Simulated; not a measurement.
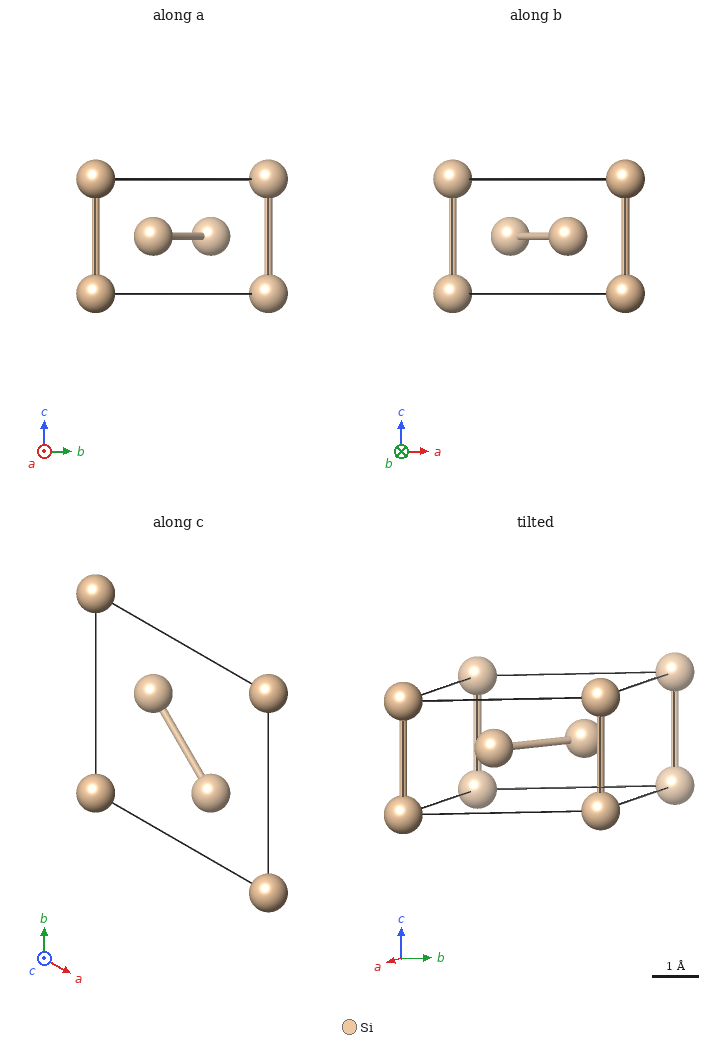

Ball-and-stick drawing of the structure, looking along the a axis, along the b axis, along the c axis and slightly off an axis. The frame is the conventional unit cell; atoms at its boundary are shown with their periodic copies.

Lattice parameters: a = 4.4308 Å, b = 4.4308 Å, c = 2.5463 Å, α = 90.000°, β = 90.000°, γ = 120.000°.

Question: Record the structure as a CIF in P1 with every atom of the cell.

Answer:
```cif
data_structure
_symmetry_space_group_name_H-M 'P 1'
_symmetry_Int_Tables_number 1
_cell_length_a 4.4308
_cell_length_b 4.4308
_cell_length_c 2.5463
_cell_angle_alpha 90.000
_cell_angle_beta 90.000
_cell_angle_gamma 120.000
_cell_volume 43.29
loop_
_atom_site_label
_atom_site_type_symbol
_atom_site_fract_x
_atom_site_fract_y
_atom_site_fract_z
_atom_site_occupancy
Si1 Si 0.0000 0.0000 0.0000 1
Si2 Si 0.3333 0.6667 0.5000 1
Si3 Si 0.6667 0.3333 0.5000 1
```

Starting structure: a structure type filled with this element by a generator (whether the element takes this form wasn't checked). Earlier steps of the study may have refined or changed the cell and positions. It was the input of a calculation with the program.
